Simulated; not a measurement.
# What a change does: geometry relaxation on TiO

System: TiO (P4/mmm, 2 atoms in the cell).
Method of the first run: Kohn-Sham DFT of a periodic cell, PBE, built-in PAW, no spin polarisation.

The structure was built on a prototype by a generator; it need not be a known phase. Text and figures count atoms from 1; the logs count them from 0 in places.

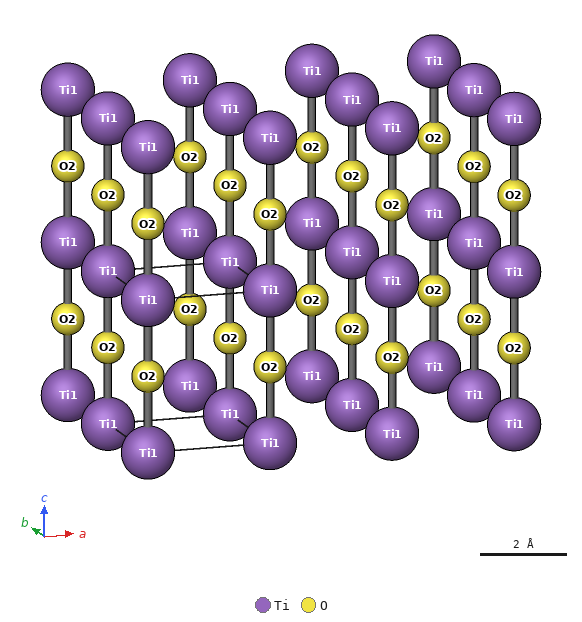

Figure 1. The input geometry (ball-and-stick view of the cell of the calculation, repeated 3 × 2 × 2, seen slightly off an axis; atoms are numbered from 1 in the order of the input). An atom can appear more than once, as a periodic image. Near neighbours in the periodic cell (some may lie outside the picture): Ti has 2 O at 1.84 Å; O has 2 Ti at 1.84 Å.

## Input file, the first run
```yaml
crystal:
  lattice:
    - [3.00939, 0.0, 0.0]
    - [0.0, 3.00939, 0.0]
    - [0.0, 0.0, 3.68042]
  atoms:
    - { symbol: Ti, position: [0.0, 0.0, 0.0] }
    - { symbol: O, position: [0.0, 0.0, 0.5] }
hamiltonian:
  xc: pbe
  pseudopotentials: { kind: paw }
kpoints:
  mp_grid: { grid: [9, 9, 7] }
scf:
  occupations: { method: fermi_dirac, width: 0.05 }
output:
  forces: true
  stress: true
  eigenvalues: true
relax:
  f_tol: 0.01
  max_steps: 40
  cell: { stress_tol: 0.05 }
```

Command:
```bash
dft run input.yaml --threads 2 --pin off --max-ram 5632MiB --backend cpu --events-out ev --progress --plain --runs-dir out
```

Hardware: 2 threads of Arm Neoverse V2, 112 GiB of memory available, shared host.

## Output, shortened to warnings, some set-up lines, iterations and results (the first run)
```
Basis set: ecut = 420 eV, 629 PW (Γ), exchange–correlation on 48×48×50 points (8 copies of the dense FFT grid, shifted against one another)
Symmetry: 16 space group operations
k-points: 60 of 567
Initial density: superposition of atomic densities (neutral atoms: chi_scale 0, normalization atom), corrected by the library's trained network
[...]
SCF iter   1: F=—  HF=-3067.625487 eV  |F-HF|=—  |Δ(HF+E_count)|=         —  Δρ=1.06e-2  dr2=4.40e-2  ethr=1.77e-3  ⟨swp⟩=4.3  Hψ=3845  notcnv=0
SCF iter   2: F=—  HF=-3067.624290 eV  |F-HF|=—  |Δ(HF+E_count)|=   1.20e-3  Δρ=1.40e-2  dr2=6.49e-2  ethr=2.44e-4  ⟨swp⟩=2.6  Hψ=1888  notcnv=0
SCF iter   3: F=—  HF=-3067.614590 eV  |F-HF|=—  |Δ(HF+E_count)|=   9.70e-3  Δρ=4.34e-3  dr2=6.31e-3  ethr=2.44e-4  ⟨swp⟩=2.0  Hψ=1320  notcnv=0
SCF iter   4: F=—  HF=-3067.613617 eV  |F-HF|=—  |Δ(HF+E_count)|=   9.74e-4  Δρ=8.23e-4  dr2=2.45e-4  ethr=3.51e-5  ⟨swp⟩=1.1  Hψ=1213  notcnv=0
SCF iter   5: F=—  HF=-3067.613661 eV  |F-HF|=—  |Δ(HF+E_count)|=   4.43e-5  Δρ=1.74e-4  dr2=8.72e-6  ethr=1.36e-6  ⟨swp⟩=2.1  Hψ=951  notcnv=0
[... 21 lines ...]
SCF iter   4: F=—  HF=-3067.613642 eV  |F-HF|=—  |Δ(HF+E_count)|=   4.86e-9  Δρ=6.89e-6  dr2=9.06e-9  ethr=7.92e-11  ⟨swp⟩=2.5  Hψ=1036  notcnv=0
SCF iter   5: F=—  HF=-3067.613642 eV  |F-HF|=—  |Δ(HF+E_count)|=  1.51e-10  Δρ=5.03e-7  dr2=2.26e-11  ethr=5.03e-11  ⟨swp⟩=2.3  Hψ=935  notcnv=0
SCF iter   6: F=-3067.613642 eV  HF=-3067.613642 eV  |F-HF|=1.36e-12  |Δ(HF+E_count)|=  2.23e-11  Δρ=8.72e-8  dr2=1.61e-12  ethr=1.00e-12  ⟨swp⟩=5.3  Hψ=2930  notcnv=0
SCF 4 converged in 6 iterations: F = -3067.613642 eV  dr2 = 1.61e-12
relax step   4: F+E_penalty+E_count = -3067.61364240 eV  Δ(F+E_penalty+E_count) = -2.869e-4 eV  max|allowed force component| = 1.541e-32 eV/Å  Δτ_max = 0.0000 Å  P = +0.013 …
basis re-selected at this cell: Δ(F+E_penalty+E_count) = -2.869e-4 eV, ΔP = +0.016 GPa vs the last step (what re-selecting the basis moved, of the pressure what is left beyond the Pulay correction that the steps carried, after the strain that the cell walked since its last selection, with what the …
SCF converged after 6 iterations
Free energy (F): -3067.613642 eV
Harris-Foulkes:  -3067.613642 eV  (|F-HF|=1.36e-12)
Internal energy: -3067.600284 eV  (E = F + TS)
E sigma→0 (E₀):  -3067.606963 eV
Entropy (-TS):   -0.013359 eV (-6.679 meV/atom)
Fermi energy:    7.088591 eV
--- Per-component energies (eV) ---
  E_band       = -245.616339
  E_kinetic    = 444.967946
  E_local      = -1507.940844  (includes V_loc(G=0)·N_el)
  E_nonlocal   = 55.066007
  E_hartree    = 590.816322
  E_xc         = -169.754131
  E_vxc        = -214.015918  (∫ρ·V_xc dr)
  E_paw        = -1204.877348  (= ΣΔE_a)
  E_vpaw       = -205.328636  (= ΣTr[D̂ρ^β])
  E_aug_tail   = 0.002487  (compensation charges beyond the density's cutoff)
  E_ewald      = -1275.880724
  E_smearing   = -0.013359  (= −TS)
  E_closure    = 0.000000  (closes the sum)
  Σ components = -3067.613642   (vs F -3067.613642, Δ=0.00e0)
--- Forces (eV/Å), atoms counted from 1 ---
  atom   1  Ti     0.00000000     0.00000000     0.00000000
  atom   2  O     -0.00000000     0.00000000     0.00000000
  max |Σ_I F_I| component: 2.00e-32 eV/Å
--- Stress (GPa, compression-positive) ---
        0.017883      -0.000000      -0.000000
       -0.000000       0.017883      -0.000000
       -0.000000      -0.000000       0.003172
  P = ⅓ Tr σ = 0.0130 GPa (0.130 kbar)
--- Relaxed structure (3 steps of the walk, 3 accepted, 1 SCFs on fresh bases) ---
  F+E_penalty+E_count = -3067.61364240 eV   max|allowed force component| = 1.541e-32 eV/Å   (the final SCF, on the basis selected at the relaxed cell)
  cell:  # Å, volume = 33.4592 Å³
    - [3.0152210464598657, -5.402839970880449e-34, -1.1706153270240973e-33]
    - [-9.004733284800748e-34, 3.0152210464598657, 4.2772483102803555e-34]
    - [-1.3215116874601046e-33, 5.230983762862914e-34, 3.6802467178225196]
  atoms:
    - { symbol: Ti, position: [4.1537474228099626e-38, -6.248215697649259e-38, -1.2775654417944558e-38] }
    - { symbol: O, position: [-4.1537474228085746e-38, 6.248215697649188e-38, 0.5000000000000001] }
```

The second run used a changed input.

## The two runs side by side

| quantity | the first run | the second run |
| --- | --- | --- |
| outcome | converged | converged |
| free energy per atom (eV) | −1533.8068 | −1534.0408 |
| energy per atom, smearing taken to zero (eV) | −1533.8035 | −1534.0374 |
| gap on the mesh (eV) | 0.00 | 0.00 |
| pressure (GPa) | 0.01 | 0.00 |
| volume per atom (Å³) | 16.73 | 16.02 |
| largest force (eV/Å) | 0.000 | 0.000 |
| SCF iterations | 23 | 45 |
| irreducible k-points | 60 | 60 |
| wall time (shared host) | 3.4 s | 7.5 s |

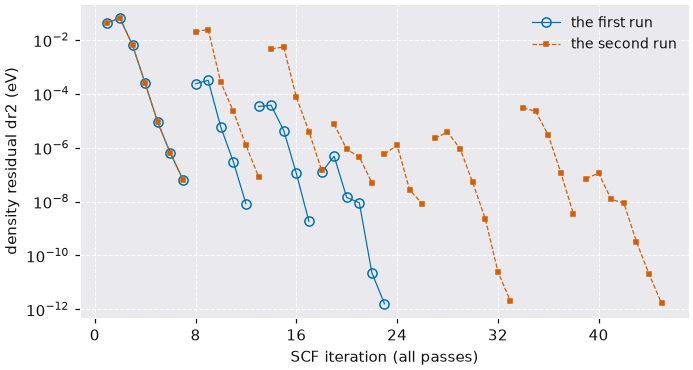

Figure 2. Convergence of the two runs: density residual dr2 against the SCF iteration. A break in a curve parts two SCF passes. The first run takes 23 iterations in all, and the second run takes 45.

Which change of the input explains these differences?

The change (lines with − go, lines with + come):
```diff
+  dispersion: d3bjatm
```

The total energies belong to different models, so their difference says nothing on which is more stable or more accurate. The volume per atom goes from 16.73 to 16.02 Å³. The SCF takes 45 iterations over all geometry steps against 23. On the same kind of shared host the second run took about 2.2 times as long.

## Output, shortened to warnings, some set-up lines, iterations and results (the second run)
```
Basis set: ecut = 420 eV, 629 PW (Γ), exchange–correlation on 48×48×50 points (8 copies of the dense FFT grid, shifted against one another)
Symmetry: 16 space group operations
k-points: 60 of 567
Initial density: superposition of atomic densities (neutral atoms: chi_scale 0, normalization atom), corrected by the library's trained network
[...]
SCF iter   1: F=—  HF=-3068.085120 eV  |F-HF|=—  |Δ(HF+E_count)|=         —  Δρ=1.06e-2  dr2=4.40e-2  ethr=1.77e-3  ⟨swp⟩=4.3  Hψ=3845  notcnv=0
SCF iter   2: F=—  HF=-3068.083924 eV  |F-HF|=—  |Δ(HF+E_count)|=   1.20e-3  Δρ=1.40e-2  dr2=6.49e-2  ethr=2.44e-4  ⟨swp⟩=2.6  Hψ=1888  notcnv=0
SCF iter   3: F=—  HF=-3068.074224 eV  |F-HF|=—  |Δ(HF+E_count)|=   9.70e-3  Δρ=4.34e-3  dr2=6.31e-3  ethr=2.44e-4  ⟨swp⟩=2.0  Hψ=1320  notcnv=0
SCF iter   4: F=—  HF=-3068.073250 eV  |F-HF|=—  |Δ(HF+E_count)|=   9.74e-4  Δρ=8.23e-4  dr2=2.45e-4  ethr=3.51e-5  ⟨swp⟩=1.1  Hψ=1213  notcnv=0
SCF iter   5: F=—  HF=-3068.073294 eV  |F-HF|=—  |Δ(HF+E_count)|=   4.43e-5  Δρ=1.74e-4  dr2=8.72e-6  ethr=1.36e-6  ⟨swp⟩=2.1  Hψ=951  notcnv=0
[... 51 lines ...]
SCF iter   5: F=—  HF=-3068.081575 eV  |F-HF|=—  |Δ(HF+E_count)|=  7.99e-10  Δρ=1.56e-6  dr2=3.24e-10  ethr=4.91e-11  ⟨swp⟩=2.5  Hψ=1136  notcnv=0
SCF iter   6: F=—  HF=-3068.081575 eV  |F-HF|=—  |Δ(HF+E_count)|=  2.73e-12  Δρ=4.42e-7  dr2=2.03e-11  ethr=1.80e-12  ⟨swp⟩=2.3  Hψ=1150  notcnv=0
SCF iter   7: F=-3068.081575 eV  HF=-3068.081575 eV  |F-HF|=9.09e-13  |Δ(HF+E_count)|=  9.09e-12  Δρ=1.35e-7  dr2=1.66e-12  ethr=1.00e-12  ⟨swp⟩=5.0  Hψ=2814  notcnv=0
SCF 8 converged in 7 iterations: F = -3068.081575 eV  dr2 = 1.66e-12
relax step   8: F+E_penalty+E_count = -3068.08157504 eV  Δ(F+E_penalty+E_count) = +1.745e-4 eV  max|allowed force component| = 2.157e-32 eV/Å  Δτ_max = 0.0000 Å  P = -0.005 …
basis re-selected at this cell: Δ(F+E_penalty+E_count) = +1.745e-4 eV, ΔP = -0.006 GPa vs the last step (what re-selecting the basis moved, of the pressure what is left beyond the Pulay correction that the steps carried, after the strain that the cell walked since its last selection, with what the …
SCF converged after 7 iterations
Free energy (F): -3068.081575 eV
Harris-Foulkes:  -3068.081575 eV  (|F-HF|=9.09e-13)
Internal energy: -3068.068087 eV  (E = F + TS)
E sigma→0 (E₀):  -3068.074831 eV
Entropy (-TS):   -0.013488 eV (-6.744 meV/atom)
Fermi energy:    7.534072 eV
--- Per-component energies (eV) ---
  E_band       = -236.455982
  E_kinetic    = 445.879235
  E_local      = -1466.830236  (includes V_loc(G=0)·N_el)
  E_nonlocal   = 55.128276
  E_hartree    = 574.659296
  E_xc         = -170.054133
  E_vxc        = -214.428360  (∫ρ·V_xc dr)
  E_paw        = -1205.006027  (= ΣΔE_a)
  E_vpaw       = -205.525963  (= ΣTr[D̂ρ^β])
  E_aug_tail   = 0.002491  (compensation charges beyond the density's cutoff)
  E_ewald      = -1301.369094
  E_disp       = -0.477895  (pairwise vdW)
  E_smearing   = -0.013488  (= −TS)
  E_closure    = -0.000000  (closes the sum)
  Σ components = -3068.081575   (vs F -3068.081575, Δ=0.00e0)
--- Forces (eV/Å), atoms counted from 1 ---
  atom   1  Ti    -0.00000000     0.00000000     0.00000000
  atom   2  O      0.00000000    -0.00000000     0.00000000
  max |Σ_I F_I| component: 1.85e-32 eV/Å
--- Stress (GPa, compression-positive) ---
       -0.009842      -0.000000      -0.000000
       -0.000000      -0.009842       0.000000
       -0.000000       0.000000       0.004974
  P = ⅓ Tr σ = -0.0049 GPa (-0.049 kbar)
--- Relaxed structure (6 steps of the walk, 6 accepted, 2 SCFs on fresh bases) ---
  F+E_penalty+E_count = -3068.08157504 eV   max|allowed force component| = 2.157e-32 eV/Å   (the final SCF, on the basis selected at the relaxed cell)
  cell:  # Å, volume = 32.0368 Å³
    - [2.9543421683884614, -1.6208519912641346e-33, 2.278197521054589e-32]
    - [-1.6208519912641346e-33, 2.9543421683884614, 2.228671487988185e-33]
    - [2.720111556688715e-32, 2.725617855386466e-33, 3.670523181326031]
  atoms:
    - { symbol: Ti, position: [-3.0169406503532995e-35, 5.956784880005544e-37, 2.044104706871129e-37] }
[...]
```
